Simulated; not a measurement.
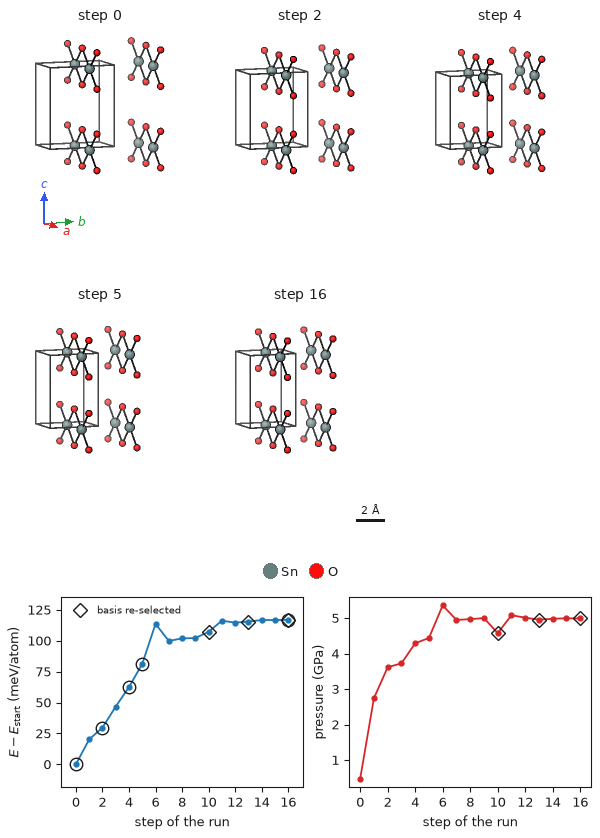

Frames of a relaxation of a crystal of SnO2 (a generated structure, set up in Pmmm), marked on the history of the run. A ball-and-stick model of the cell of the calculation, repeated 2 × 2 × 1 with one cell outlined, seen slightly off an axis.

The run lets cell and atoms move.

Theory: Kohn-Sham DFT of a periodic cell, PBE, built-in PAW.

Input file:
```yaml
crystal:
  lattice:
    - [3.02327, 0.0, 0.0]
    - [0.0, 4.96468, 0.0]
    - [0.0, 0.0, 5.97696]
  atoms:
    - { symbol: Sn, position: [0.5, 0.5, 0.0] }
    - { symbol: O, position: [0.0, 0.5, 0.77572] }
    - { symbol: O, position: [0.0, 0.5, 0.22428] }
hamiltonian:
  xc: pbe
  pseudopotentials: { kind: paw }
kpoints:
  mp_grid: { grid: [9, 6, 5] }
scf:
  occupations: { method: fermi_dirac, width: 0.05 }
output:
  forces: true
  stress: true
  eigenvalues: true
relax:
  f_tol: 0.01
  max_steps: 40
  cell: { stress_tol: 0.05, p_target: 5.0 }
```

Launched with:
```bash
dft run input.yaml --threads 2 --pin off --max-ram 5632MiB --backend cpu --events-out ev --progress --plain --runs-dir out
```

### Describe the path.

The largest moves relative to the cell, 0.14 Å, are those of O atoms. Sn stays in place. The volume changes by −37.0 %, with a 3.023 → 2.995 Å (−0.9 %), b 4.965 → 3.540 Å (−28.7 %), c 5.977 → 5.327 Å (−10.9 %). Some distances before and after: O–Sn 2.020 → 2.009 Å. The space group stays Pmmm (No. 47). The energy rises by 117 meV per atom in 13 accepted moves (16 points after the start). With the target pressure of 5 GPa, the enthalpy E + pV changes by −229 meV per atom. Largest force component: 0.00054 eV/Å at the start, 0.0011 eV/Å at the end. The pressure goes from 0.47 to 4.99 GPa. The SCF was repeated 3 times at an unchanged geometry on a basis and grid sized afresh for the cell, which shifted the energy by 5.1 meV per atom at most. Energy changes below include the shifts from bases selected anew. From step 0 to 2: O atoms move most (0.10 Å), volume −18.1 %, energy +29.7 meV per atom. From step 2 to 4: O atoms move most (0.04 Å), volume −13.0 %, energy +32.9 meV per atom. From step 4 to 5: volume −5.9 %, energy +18.7 meV per atom. From step 5 to 16: volume −6.1 %, energy +35.6 meV per atom.

| step | E − E(0), meV/atom | largest force component, eV/Å | pressure, GPa | volume, Å³/atom | note |
| --- | --- | --- | --- | --- | --- |
| 0 | 0.00 | 0.0005 | 0.47 | 29.904 |  |
| 1 | 20.19 | 0.0999 | 2.74 | 26.614 |  |
| 2 | 29.67 | 0.2315 | 3.62 | 24.481 |  |
| 3 | 46.72 | 0.0226 | 3.73 | 22.716 |  |
| 4 | 62.54 | 0.0623 | 4.29 | 21.308 |  |
| 5 | 81.28 | 0.0045 | 4.44 | 20.045 |  |
| 6 | 113.66 | 0.0157 | 5.36 | 18.776 |  |
| 7 | 99.84 | 0.0014 | 4.95 | 19.237 |  |
| 8 | 101.90 | 0.0004 | 4.97 | 19.162 |  |
| 9 | 102.19 | 0.0000 | 5.00 | 19.151 |  |
| 10 | 107.26 | 0.0026 | 4.58 | 19.151 | same geometry, new basis |
| 11 | 116.23 | 0.0049 | 5.08 | 18.816 |  |
| 12 | 114.63 | 0.0044 | 5.01 | 18.873 |  |
| 13 | 115.47 | 0.0046 | 4.95 | 18.873 | same geometry, new basis |
| 14 | 116.81 | 0.0066 | 4.98 | 18.824 |  |
| 15 | 116.74 | 0.0011 | 4.99 | 18.827 |  |
| 16 | 116.89 | 0.0011 | 4.99 | 18.827 | same geometry, new basis |

The PBE cell relaxation behind this (3 atoms in its input) took 38 s of wall time on 2 threads of Arm Neoverse V2, with a peak memory of 0.39 GiB. The host was shared, and the program was a development build.
